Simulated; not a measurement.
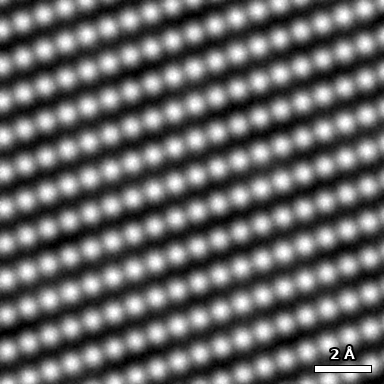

Dark-field STEM-like image of C (Pm-3m, No. 221) along [221]. Simulation: incoherent imaging, intensity Z^1.7 per atom, probe width 0.56 Å, thin sample. The probe carries 15 % of its weight in a tail 2.5 times as wide. The display is stretched by a gamma of 0.8; percentages refer to the linear signal. Shot noise and the speckle of an amorphous layer were added. Model: the input geometry of an electronic-structure calculation (not necessarily at equilibrium); the starting structure was generated, so it need not be a known form of this composition.

> Describe what the image shows.

The columns repeat on a centred rectangular net of 0.82 × 2.47 Å (plane group c2mm). All columns are alike (C). The shortest distance between visible columns is 0.82 Å in projection. Along the beam the structure repeats every 5.23 Å (by the cell; the image doesn't show it).

The calculation behind this took 0.93 s on 2 threads of Intel Xeon 6975P-C (Granite Rapids). The host was shared with other jobs. The program was a development build.
